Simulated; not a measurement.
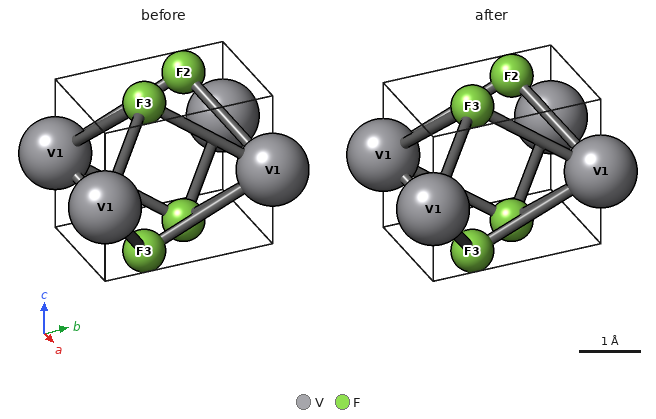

The structure of crystalline VF2 (a generated structure, set up in P6/mmm) (coarse preliminary run) before (left) and after (right) a relaxation, at one scale.

The picture is a ball-and-stick view of the cell of the calculation, seen slightly off an axis.

All numbers below come from DFT PBE, scalar-relativistic, plane waves, PAW.

The input:
```yaml
crystal:
  lattice:
    - [3.7869153557, 0.0, 0.0]
    - [-1.8934576779, 3.2795649001, 0.0]
    - [0.0, 0.0, 2.5362374097]
  atoms:
    - { symbol: V, position: [0.0, 0.0, 0.5], spin: 2.39 }
    - { symbol: F, position: [0.3333333333, 0.6666666667, 0.0] }
    - { symbol: F, position: [0.6666666667, 0.3333333333, 0.0] }
basis:
  ecutwfc: 420
kpoints:
  mp_grid: { grid: [6, 6, 6] }
hamiltonian:
  xc: pbe
scf:
  occupations: { method: gaussian, width: 0.1 }
  lower_state_search: "off"
output:
  forces: true
  stress: true
  eigenvalues: true
  populations: true
magnetization:
  spin_polarized: true
relax:
  adjacent_minimum: "off"
  f_tol: 0.04
  max_steps: 70
  cell: { stress_tol: 0.4 }
```

Run as
```bash
dft run input.yaml --threads 1 --pin off --max-ram 2560MiB --backend cpu --events-out ev --progress --plain --runs-dir out
```

Question: What changed between the two?

Answer: After 3 accepted moves (5 points after the start) the energy has fallen by 6.2 meV per atom. All forces vanish by symmetry, so only the cell relaxes. The pressure goes from −2.15 to −0.02 GPa. The SCF was repeated twice at an unchanged geometry on a basis and grid sized afresh for the cell, which shifted the energy by 0.9 meV per atom at most. The atoms keep their places relative to the cell (all moves are under 0.005 Å). Cell: a = b 3.787 → 3.791 Å (+0.1 %), c 2.536 → 2.476 Å (−2.4 %). Volume −2.2 %. Among the contacts that change: V1–V1 2.536 → 2.476 Å, V1–F2 2.528 → 2.514 Å. The space group stays P6/mmm (No. 191). The run took 15 s on 1 thread of Arm Neoverse V1, on a shared host, peak memory 0.3 GiB.

Limits of the set-up: the k-point mesh may be coarse for a cell with partly filled bands.
